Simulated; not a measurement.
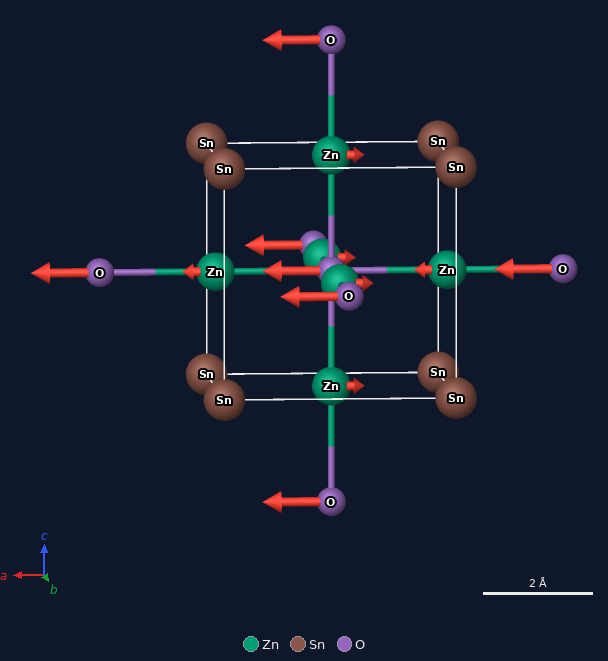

One vibrational mode of crystalline Zn₃SnO (a generated structure) at the zone centre. The red arrows are the displacements of the atoms (eigenvector over the root of the mass), of arbitrary overall length and sign. Style: ball-and-stick. Shown: the cell of the calculation, from a free direction.

Method: DFT PBEsol, scalar-relativistic, plane waves, PAW. (plane-wave cutoff 420 eV; k-point mesh 8 × 8 × 8; occupations fermi dirac; smearing width 0.15 eV; no spin polarisation)

The frequencies depend somewhat on the k-mesh and the smearing.

**Give the symmetry, activity and frequency of this mode.**

This is the T₁u mode (triply degenerate; one member of the set is drawn) at 131i cm⁻¹, the lowest optical level, infrared-active by symmetry. The Sn atoms hardly move; the kinetic energy is shared as Zn 54 %, O 45 %, Sn 1 %. In this calculation the crystal has no gap, so free carriers would screen its infrared response. The frequency is imaginary, so the structure is unstable against this distortion. Freezing in the drawn pattern lowers the space group from Pm-3m to P4mm (No. 99).

The PBEsol phonon run behind this took 21 min (wall time) on 2 threads of Intel Xeon 6975P-C (Granite Rapids), with a peak memory of 3.7 GiB. Launch command: `dft run input.yaml --threads 2 --pin off --max-ram 6144MiB --backend cpu --events-out ev --progress --plain --runs-dir out`. The host was shared with other jobs. The program was a development build.
